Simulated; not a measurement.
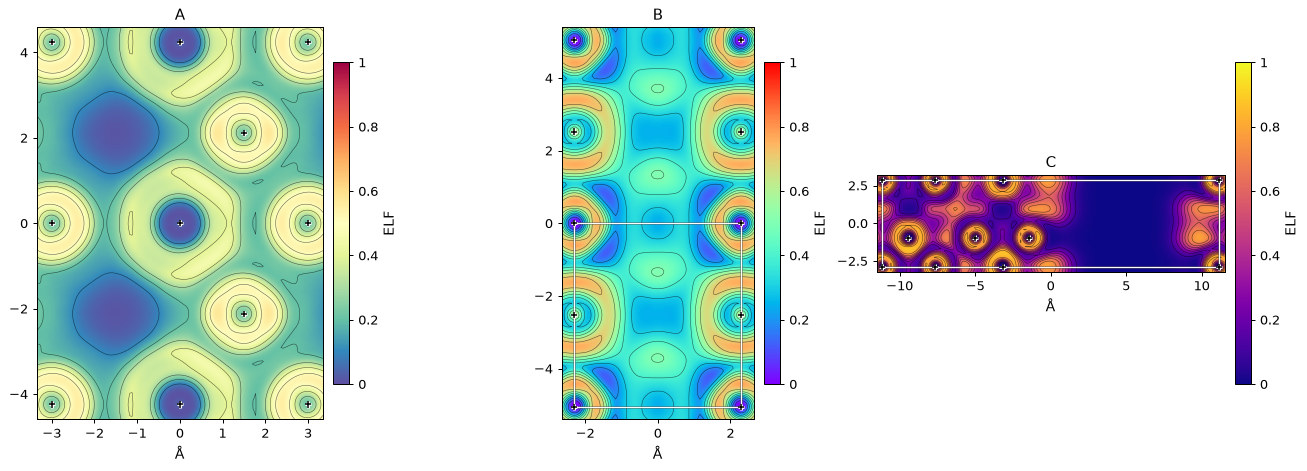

The ELF of 3 systems, each on a plane through atoms (crosses mark nuclei in the plane).

The calculation used DFT PBE, scalar-relativistic, plane waves, PAW.

System 1: TaSi₂, the (100) plane of the conventional cell. Space group P6₃/mmc; a structure generated by program, which may or may not match a known phase.

System 2: GePd₂, the (101) plane of the conventional cell. Space group F-43m; a structure generated by program, which may or may not match a known phase.

```xyz
12
Lattice="6.0003 0.0000 0.0000 0.0000 0.0000 -6.0003 0.0000 6.0003 0.0000" Properties=species:S:1:pos:R:3 pbc="T T T"
Ge    1.5001    1.5001   -4.5002
Ge    4.5002    4.5002   -4.5002
Ge    4.5002    1.5001   -1.5001
Ge    1.5001    4.5002   -1.5001
Pd    4.5002    1.5001   -4.5002
Pd    1.5001    4.5002   -4.5002
Pd    1.5001    1.5001   -1.5001
Pd    4.5002    4.5002   -1.5001
Pd    0.0000    0.0000   -3.0001
Pd    3.0001    3.0001   -3.0001
Pd    3.0001    0.0000    0.0000
Pd    0.0000    3.0001    0.0000
```

System 3: Zr₂S, the (110) plane of the conventional cell. Space group P-3m1; a structure generated by program, which may or may not match a known phase; spin-polarised.

Match each panel to its system.

Panel A is system 2, GePd₂: the plane holds Ge and Pd. Pd–Pd (2.60 Å): the ELF is about 0.20 at the midpoint (no localised pair shows between them). Panel B is system 1, TaSi₂: the plane holds Ta and Si. Ta–Si (2.52 Å): the ELF peaks at about 0.75 in the valence shell of Si, 0.9 Å from its nucleus, and is about 0.45 at the midpoint. Panel C is system 3, Zr₂S: the plane holds Zr and S. Zr–S (2.59 Å): the ELF peaks at about 0.85 in the valence shell of S, 0.8 Å from its nucleus, and is about 0.30 at the midpoint; no localised pair shows between them.

Time and hardware: 3 timed runs behind this (PBE cell relaxation; inputs of 3 to 6 atoms) needed 67 s to 6.2 min of wall time each, on one thread of Arm Neoverse V2. Launch command: `dft run input.yaml --threads 1 --pin off --max-ram 2560MiB --backend cpu --events-out ev --progress --plain --runs-dir out`. The hosts were shared, and the program was a development build.
